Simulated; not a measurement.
## Electronic structure of ZrBr3 in real space

Input file:

```
crystal:
  lattice:
    - [3.3980637344, 0.0, 0.0]
    - [0.0, 6.2340895115, 3.8095179707]
    - [0.0, -6.2340895115, 3.8095179707]
  atoms:
    - { symbol: Zr, position: [0.0, 0.2307513361, 0.2307513361] }
    - { symbol: Br, position: [0.5, 0.5064623044, 0.5064623044] }
    - { symbol: Br, position: [0.5, 0.9471293406, 0.2393482788] }
    - { symbol: Br, position: [0.5, 0.2393482788, 0.9471293406] }
basis:
  ecutwfc: 420
kpoints:
  mp_grid: { grid: [10, 6, 6] }
hamiltonian:
  xc: pbe
scf:
  occupations: { method: gaussian, width: 0.1 }
output:
  forces: true
  stress: true
  eigenvalues: true
  write_density: true
  write_potential: true
  elf: true
  volumetric_format: npy
relax:
  adjacent_minimum: "off"
  f_tol: 0.01
  max_steps: 80
  cell: { stress_tol: 0.05 }
```

Run with:

```sh
dft run input.yaml --threads 1 --pin off --max-ram 2560MiB --backend cpu --events-out ev --progress --plain --runs-dir out
```

Below, planes, directions and counts refer to the conventional cell (a = 3.41 Å, b = 12.95 Å, c = 7.59 Å, α = 90.00°, β = 90.00°, γ = 90.00°).

The fields are those of the relaxed geometry.

Space group Amm2; a generated structure, not necessarily the stable one; computed without spin polarisation.

Computed with DFT PBE, scalar-relativistic, plane waves, PAW.

Core electrons are frozen (PAW), and the valence fields are smoothed inside the atomic spheres.

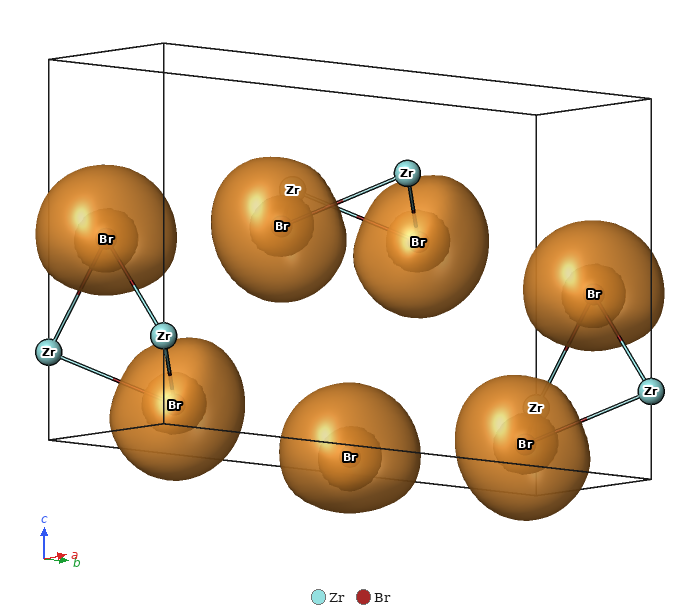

Figure 1. Isosurface of the ELF at 0.7 (orange), seen at an oblique angle. Core shells and regions of very low density are left out. Sticks mark near contacts.

> Identify the bonds, lone pairs and shells in this picture.

The ELF exceeds this value in six regions wrapped around Br (the valence shell of each), counted in one cell of 8 atoms. Any copies at cell faces, edges or corners count once. Along the contacts the grid gives the following. Zr–Br (2.70 Å): the ELF is about 0.40 at the midpoint.

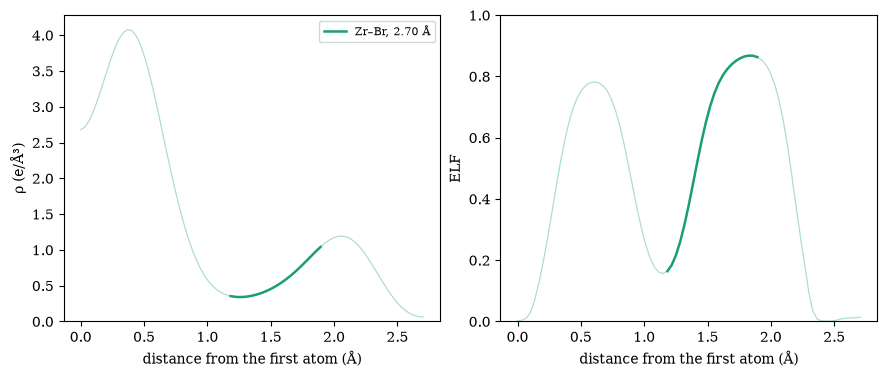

Figure 2. Valence electron density and electron localisation function along straight lines between neighbouring atoms. Thin, pale parts lie inside the atomic spheres.

> What can be read from the curves?

Zr–Br (2.70 Å): ρ is about 0.36 e/Å³ halfway; the ELF is about 0.40 at the midpoint.

> Does the calculation make it a metal, or give it a gap?

It has no gap at the Fermi level in this calculation.

Run time: the PBE cell relaxation behind this (4 atoms in its input) took 2 min of wall time on one thread of Intel Xeon 6975P-C (Granite Rapids), with a peak memory of 0.6 GiB. The host was shared with other jobs. The program was a development build.
